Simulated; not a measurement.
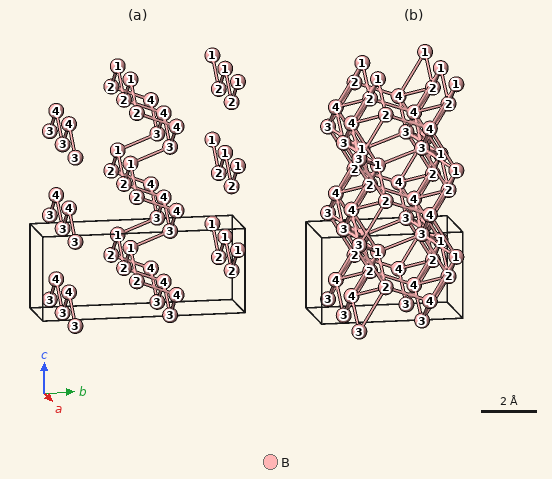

The structure of crystalline B (built on the black phosphorus_64 type) (coarse preliminary run) before (left) and after (right) a relaxation, at one scale.

The picture is a ball-and-stick view of the conventional cell (2 times the calculation's cell), repeated 2 × 1 × 3 with one cell outlined, seen slightly off an axis. Lengths and directions refer to the drawn axes.

Case: black phosphorus type (Cmce, No. 64).

These are results of an electronic-structure code, DFT PBE, scalar-relativistic, plane waves, PAW, not measurements. Settings: plane-wave cutoff 420 eV; k-point mesh 8 × 8 × 6; occupations gaussian; smearing width 0.1 eV; no spin polarisation; cell and atoms relaxed; force threshold 0.04 eV/Å; at most 70 steps.

Summarise the run.

Answer. The largest moves relative to the cell, 0.31 Å, are those of B1, B2, B3 and B4. B2 goes along −b. Cell: a 2.405 → 2.940 Å (+22.2 %), b 7.630 → 5.324 Å (−30.2 %), c 3.183 → 3.263 Å (+2.5 %). Volume −12.6 %. Among the contacts that change: B1–B4 2.813 → 1.913 Å, B1–B3 2.675 → 1.873 Å, B1–B2 1.576 → 1.802 Å, B1–B3 (another image) 1.601 → 1.765 Å. New near contacts form: B1–B3 (2.67 → 1.87 Å), B1–B4 (2.81 → 1.91 Å), B2–B3 (2.81 → 1.91 Å), B2–B4 (2.67 → 1.87 Å). Bond angles that change, for instance: B2–B1–B2 99.5° → 109.4°, B2–B1–B3 103.4° → 101.1°. The space group stays Cmce (No. 64). Over 15 accepted moves (17 points after the start) the energy falls by 5.873 eV per cell of the calculation. The largest force component goes from 2.1 to 0.002 eV/Å. Pressure: 43.23 GPa at the start and 0.02 GPa at the end. The SCF was repeated twice at an unchanged geometry on a basis and grid sized afresh for the cell, which shifted the energy by 44.7 meV per cell of the calculation at most. The run took about 30 core-seconds on a shared host.
